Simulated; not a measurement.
## Two runs on GaAs

System: GaAs (P6₃mc, 4 atoms in the cell).
Method of run A: DFT, PBE, PAW with the program's default frozen-core files, scalar-relativistic, no spin polarisation.

Text and figures count atoms from 1; the logs count them from 0 in places.

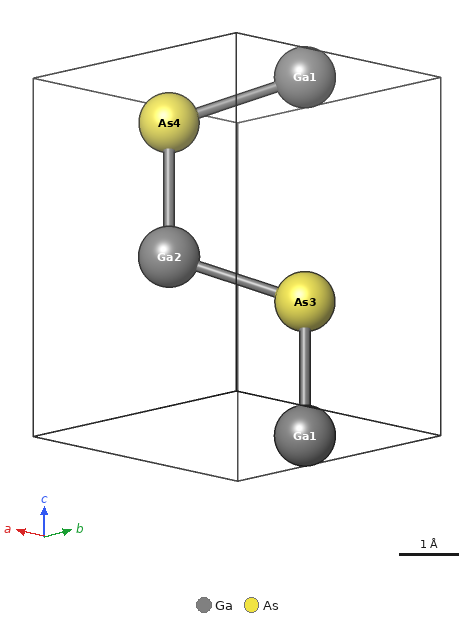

**Figure 1.** The structure (ball-and-stick view of the cell of the calculation, seen at an oblique angle; atoms are numbered from 1 in the order of the input).

**Input, run A**
```yaml
crystal:
  lattice:
    - [4.0502701238, 0.0, 0.0]
    - [-2.0251350619, 3.5076368194, 0.0]
    - [0.0, 0.0, 6.6758472266]
  atoms:
    - { symbol: Ga, position: [0.3333333333, 0.6666666667, 0.0009649814] }
    - { symbol: Ga, position: [0.6666666667, 0.3333333333, 0.5009649814] }
    - { symbol: As, position: [0.3333333333, 0.6666666667, 0.3750350186] }
    - { symbol: As, position: [0.6666666667, 0.3333333333, 0.8750350186] }
kpoints:
  mp_grid: { grid: [9, 9, 5] }
  band_path:
    path:
      - [0.0, 0.0, 0.0]
      - [0.5, 0.0, 0.0]
      - [0.3333333333, 0.3333333333, 0.0]
      - [0.0, 0.0, 0.0]
      - [0.0, 0.0, 0.5]
      - [0.5, 0.0, 0.5]
      - [0.3333333333, 0.3333333333, 0.5]
      - [0.0, 0.0, 0.5]
      - [0.5, 0.0, 0.5]
    npoints: 8
scf:
  occupations: { method: fermi_dirac, width: 0.1 }
hamiltonian:
  xc: pbe
  pseudopotentials: { kind: paw }
output:
  forces: true
  stress: true
  eigenvalues: true
  populations: true
  dos: { projected: true, de: 0.2, e_range: [-14, 8] }
```

Command:
```bash
dft run input.yaml --threads 1 --pin off --max-ram 3072MiB --backend cpu --events-out ev --progress --plain --runs-dir out
```

Hardware: 1 thread of Intel Xeon @ 2.90GHz (Ice Lake), 64 GiB of memory available, shared host.

**Output, shortened to warnings, some set-up lines, iterations and results (run A)**
```
Basis set: ecut = 420 eV, 1811 PW (Γ), exchange–correlation on 60×60×90 points (8 copies of the dense FFT grid, shifted against one another)
Symmetry: 12 space group operations
k-points: 36 of 405 (time reversal used)
Initial density: superposition of atomic densities (neutral atoms: chi_scale 0, normalization atom), corrected by the library's trained network
[...]
SCF iter   1: F=—  HF=-17279.674740 eV  |F-HF|=—  |Δ(HF+E_count)|=         —  Δρ=1.60e-3  dr2=4.23e-3  ethr=1.77e-3  ⟨swp⟩=5.7  Hψ=4697  notcnv=0
SCF iter   2: F=—  HF=-17279.672334 eV  |F-HF|=—  |Δ(HF+E_count)|=   2.41e-3  Δρ=9.17e-4  dr2=9.90e-4  ethr=7.55e-6  ⟨swp⟩=2.3  Hψ=2293  notcnv=0
SCF iter   3: F=—  HF=-17279.672181 eV  |F-HF|=—  |Δ(HF+E_count)|=   1.52e-4  Δρ=3.86e-4  dr2=2.36e-4  ethr=1.77e-6  ⟨swp⟩=2.0  Hψ=1861  notcnv=0
SCF iter   4: F=—  HF=-17279.672209 eV  |F-HF|=—  |Δ(HF+E_count)|=   2.77e-5  Δρ=1.62e-4  dr2=3.05e-5  ethr=4.21e-7  ⟨swp⟩=2.0  Hψ=1500  notcnv=0
SCF iter   5: F=—  HF=-17279.672231 eV  |F-HF|=—  |Δ(HF+E_count)|=   2.20e-5  Δρ=4.58e-5  dr2=2.45e-6  ethr=5.45e-8  ⟨swp⟩=2.0  Hψ=1870  notcnv=0
SCF iter   6: F=—  HF=-17279.672233 eV  |F-HF|=—  |Δ(HF+E_count)|=   1.78e-6  Δρ=9.84e-6  dr2=7.99e-8  ethr=1.79e-10  ⟨swp⟩=3.6  Hψ=5429  notcnv=0
SCF iter   7: F=-17279.672233 eV  HF=-17279.672233 eV  |F-HF|=4.12e-9  |Δ(HF+E_count)|=   1.15e-7  Δρ=3.28e-6  dr2=1.07e-8  ethr=1.43e-10  ⟨swp⟩=4.9  Hψ=4920  notcnv=0
SCF 1 converged in 7 iterations: F = -17279.672233 eV  dr2 = 1.07e-8
NSCF: frozen V_eff on 65 k-points
SCF converged after 7 iterations
Free energy (F): -17279.672233 eV
Harris-Foulkes:  -17279.672233 eV  (|F-HF|=4.12e-9)
Internal energy: -17279.670435 eV  (E = F + TS)
E sigma→0 (E₀):  -17279.671334 eV
Entropy (-TS):   -0.001798 eV (-0.449 meV/atom)
Fermi energy:    7.836034 eV
--- Per-component energies (eV) ---
  E_band       = -654.885963
  E_kinetic    = 436.421888
  E_local      = -7985.749122  (includes V_loc(G=0)·N_el)
  E_nonlocal   = -491.414488
  E_hartree    = 4009.564667
  E_xc         = -295.627084
  E_vxc        = -273.218205  (∫ρ·V_xc dr)
  E_paw        = -7649.021295  (= ΣΔE_a)
  E_vpaw       = -360.050081  (= ΣTr[D̂ρ^β])
  E_aug_tail   = -0.000201  (compensation charges beyond the density's cutoff)
  E_ewald      = -5303.844800
  E_smearing   = -0.001798  (= −TS)
  E_closure    = -0.000000  (closes the sum)
  Σ components = -17279.672233   (vs F -17279.672233, Δ=0.00e0)
--- Forces (eV/Å), atoms counted from 1 ---
  atom   1  Ga     0.00000000     0.00000000    -0.00082570
  atom   2  Ga     0.00000000     0.00000000    -0.00082570
  atom   3  As    -0.00000000     0.00000000     0.00082112
  atom   4  As     0.00000000     0.00000000     0.00082112
  max |Σ_I F_I| component: 9.17e-6 eV/Å
--- Stress (GPa, compression-positive) ---
       -0.003460       0.000000       0.000000
        0.000000      -0.003460      -0.000000
        0.000000       0.000000       0.004590
  P = ⅓ Tr σ = -0.0008 GPa (-0.008 kbar)
--- Löwdin populations: 4 sites ---
  site symbol       q [e]
     0     Ga     12.9357
     1     Ga     12.9357
     2     As     15.0233
     3     As     15.0233
  spilling = 0.001464 (of n_electrons = 56.000000)
```

For run B the input was changed thus:
```diff
+  initial_density: { chi_scale: 0.3 }
-  xc: pbe
+  xc: lda
-  dos: { projected: true, de: 0.2, e_range: [-14, 8] }
+  write_density: true
+  write_potential: true
+  elf: true
+  volumetric_format: npy
```

How does run B compare with run A?

The total energies belong to different methods, so their difference says nothing on which is more stable or more accurate. The pressure goes from 0.00 to −4.68 GPa. The functional changes from PBE to LDA. Along LDA, PBEsol, PBE and RPBE the binding weakens and the preferred volume grows, so the same cell is under more pressure with the later ones. The SCF takes 9 iterations against 7. On the same kind of shared host run B took about 0.65 times as long. The two runs start from different initial densities, which also moves the count.

**Output, shortened to warnings, some set-up lines, iterations and results (run B)**
```
Basis set: ecut = 420 eV, 1811 PW (Γ)
Symmetry: 12 space group operations
k-points: 36 of 405 (time reversal used)
Initial density: superposition of atomic densities (chi_scale 0.3, normalization cell, long waves kept (reshape's long-wave potential 0.00 eV rms))
[...]
SCF iter   1: F=—  HF=-16964.233460 eV  |F-HF|=—  |Δ(HF+E_count)|=         —  Δρ=6.43e-2  dr2=4.17e0  ethr=3.10e-3  ⟨swp⟩=5.6  Hψ=4590  notcnv=0
SCF iter   2: F=—  HF=-16963.034869 eV  |F-HF|=—  |Δ(HF+E_count)|=    1.20e0  Δρ=3.07e-2  dr2=1.10e0  ethr=3.10e-3  ⟨swp⟩=2.9  Hψ=2449  notcnv=0  defer=6
SCF iter   3: F=—  HF=-16962.524237 eV  |F-HF|=—  |Δ(HF+E_count)|=   5.11e-1  Δρ=1.33e-2  dr2=1.85e-1  ethr=1.96e-3  ⟨swp⟩=2.0  Hψ=2077  notcnv=0  defer=6
SCF iter   4: F=—  HF=-16962.435884 eV  |F-HF|=—  |Δ(HF+E_count)|=   8.84e-2  Δρ=3.55e-3  dr2=1.10e-2  ethr=3.30e-4  ⟨swp⟩=2.0  Hψ=2077  notcnv=0  defer=6
SCF iter   5: F=—  HF=-16962.439733 eV  |F-HF|=—  |Δ(HF+E_count)|=   3.85e-3  Δρ=8.29e-4  dr2=1.25e-3  ethr=1.96e-5  ⟨swp⟩=2.0  Hψ=1938  notcnv=0  defer=6
SCF iter   6: F=—  HF=-16962.438293 eV  |F-HF|=—  |Δ(HF+E_count)|=   1.44e-3  Δρ=2.98e-4  dr2=8.16e-5  ethr=2.23e-6  ⟨swp⟩=2.0  Hψ=2227  notcnv=0  defer=6
SCF iter   7: F=—  HF=-16962.438372 eV  |F-HF|=—  |Δ(HF+E_count)|=   7.87e-5  Δρ=1.33e-4  dr2=1.97e-5  ethr=1.46e-7  ⟨swp⟩=2.0  Hψ=2120  notcnv=0  defer=6
SCF iter   8: F=—  HF=-16962.438388 eV  |F-HF|=—  |Δ(HF+E_count)|=   1.67e-5  Δρ=1.48e-5  dr2=2.41e-7  ethr=3.52e-8  ⟨swp⟩=3.0  Hψ=2252  notcnv=0  defer=6
SCF iter   9: F=-16962.438389 eV  HF=-16962.438389 eV  |F-HF|=3.70e-9  |Δ(HF+E_count)|=   2.34e-7  Δρ=3.39e-6  dr2=1.09e-8  ethr=1.79e-10  ⟨swp⟩=9.6  Hψ=8223  notcnv=0
SCF 1 converged in 9 iterations: F = -16962.438389 eV  dr2 = 1.09e-8
NSCF: frozen V_eff on 65 k-points
SCF converged after 9 iterations
Free energy (F): -16962.438389 eV
Harris-Foulkes:  -16962.438389 eV  (|F-HF|=3.70e-9)
Internal energy: -16962.436090 eV  (E = F + TS)
E sigma→0 (E₀):  -16962.437240 eV
Entropy (-TS):   -0.002298 eV (-0.575 meV/atom)
Fermi energy:    7.477673 eV
--- Per-component energies (eV) ---
  E_band       = -678.440408
  E_kinetic    = 437.870352
  E_local      = -8008.666894  (includes V_loc(G=0)·N_el)
  E_nonlocal   = -477.169570
  E_hartree    = 4009.957199
  E_xc         = -294.368217
  E_vxc        = -274.877964  (∫ρ·V_xc dr)
  E_paw        = -7333.821361  (= ΣΔE_a)
  E_vpaw       = -375.513653  (= ΣTr[D̂ρ^β])
  E_aug_tail   = -0.000220  (compensation charges beyond the density's cutoff)
  E_ewald      = -5303.844800
  E_core_change = 7.607420  (= ΣΔE_core)
  E_smearing   = -0.002298  (= −TS)
  E_closure    = 0.000000  (closes the sum)
  Σ components = -16962.438389   (vs F -16962.438389, Δ=0.00e0)
--- Forces (eV/Å), atoms counted from 1 ---
  atom   1  Ga     0.00000000    -0.00000000    -0.01285945
  atom   2  Ga     0.00000000    -0.00000000    -0.01285945
  atom   3  As     0.00000000    -0.00000000     0.01285414
  atom   4  As     0.00000000     0.00000000     0.01285414
  max |Σ_I F_I| component: 1.06e-5 eV/Å
--- Stress (GPa, compression-positive) ---
       -4.686468      -0.000000       0.000000
        0.000000      -4.686468       0.000000
        0.000000       0.000000      -4.664436
  P = ⅓ Tr σ = -4.6791 GPa (-46.791 kbar)
--- Löwdin populations: 4 sites ---
  site symbol       q [e]
     0     Ga     12.9581
     1     Ga     12.9581
     2     As     15.0022
     3     As     15.0022
  spilling = 0.001416 (of n_electrons = 56.000000)
```

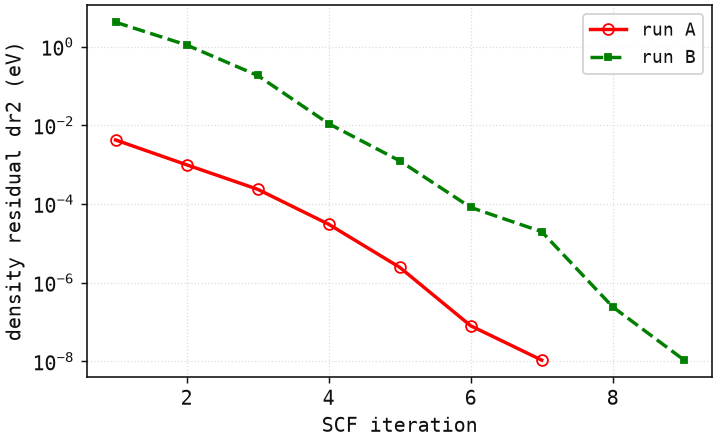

**Figure 2.** Convergence of the two runs: density residual dr2 against the SCF iteration. Run A takes 7 iterations in all, and run B takes 9.

**The two runs side by side**

| quantity | run A | run B |
| --- | --- | --- |
| outcome | converged | converged |
| free energy per atom (eV) | −4319.9181 | −4240.6096 |
| energy per atom, smearing taken to zero (eV) | −4319.9178 | −4240.6093 |
| pressure (GPa) | 0.00 | −4.68 |
| largest force (eV/Å) | 0.001 | 0.013 |
| SCF iterations | 7 | 9 |
| irreducible k-points | 36 | 36 |
| plane waves at Γ | 1811 | 1811 |
| wall time (shared host) | 26 s | 17 s |
